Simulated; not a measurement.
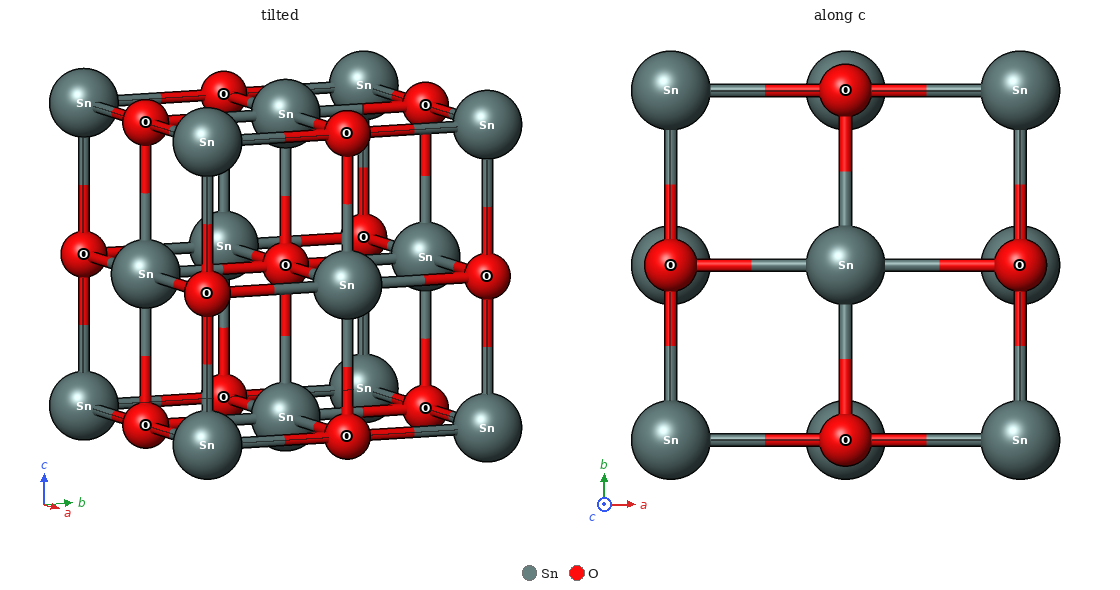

Ball-and-stick model, viewed slightly off an axis and along the c axis. The frame is the conventional unit cell; atoms at its boundary are shown with their periodic copies.

SnO, rock salt (NaCl type), space group Fm-3m (No. 225), a = 5.074 Å, b = 5.074 Å, c = 5.074 Å, α = 90.00°, β = 90.00°, γ = 90.00°. Origin of the cell: a structure type filled with these elements by a generator (whether the compound takes this form wasn't checked). Earlier steps of the study may have refined or changed the cell and positions. The program was used for an electronic-structure calculation on it.

This one geometry was computed with an electronic-structure code (DFT, plane waves, PAW) at four levels of theory: PBE, PBE with spin-orbit coupling, PBE0 and HSE06. It was relaxed beforehand with r2SCAN.

> Which level gives the highest pressure at this volume, and what does that say about its equilibrium volume?

Highest: PBE (2.4 GPa) and PBE with spin-orbit coupling (2.3 GPa), which points to the largest equilibrium volume. Lowest, with the smallest volume: PBE0 (-0.1 GPa) and HSE06 (-0.2 GPa). Levels within 0.5 GPa of each other can't be told apart.

> How does the band gap change with the level of theory?

PBE with spin-orbit coupling: a gap of 0.10 eV, indirect, though the smallest direct gap is only 2 meV larger; PBE: a gap of 0.12 eV, direct; HSE06: a gap of 0.15 eV, direct; PBE0: a gap of 1.67 eV, indirect.

> Collect the results in a table.

| level | cutoff (eV) | k-mesh of the run's cell | gap (eV) | pressure (GPa) |
| --- | --- | --- | --- | --- |
| PBE | 420 | 8×8×8 | 0.12 | 2.4 |
| PBE with spin-orbit coupling | 420 | 8×8×8 | 0.10 | 2.3 |
| PBE0 | 420 | 6×6×6 | 1.67 | -0.1 |
| HSE06 | 420 | 6×6×6 | 0.15 | -0.2 |

Gaps are taken on the k-mesh, the band path or extra points of each run.

Time and hardware: 4 timed runs behind this (inputs of 2 atoms) needed 1.2 to 54 s of wall time each, on 2 threads of Intel Xeon Platinum 8488C (Sapphire Rapids). Among them: PBE band structure, 1.2 s; PBE0 single point, 20 s; HSE06 single point, 54 s. Launch command: `dft run input.yaml --threads 2 --pin off --max-ram 2211MiB --backend cpu --events-out ev --progress --plain --runs-dir out`. This isn't a like-for-like benchmark. The hosts were shared, and the program was a development build.
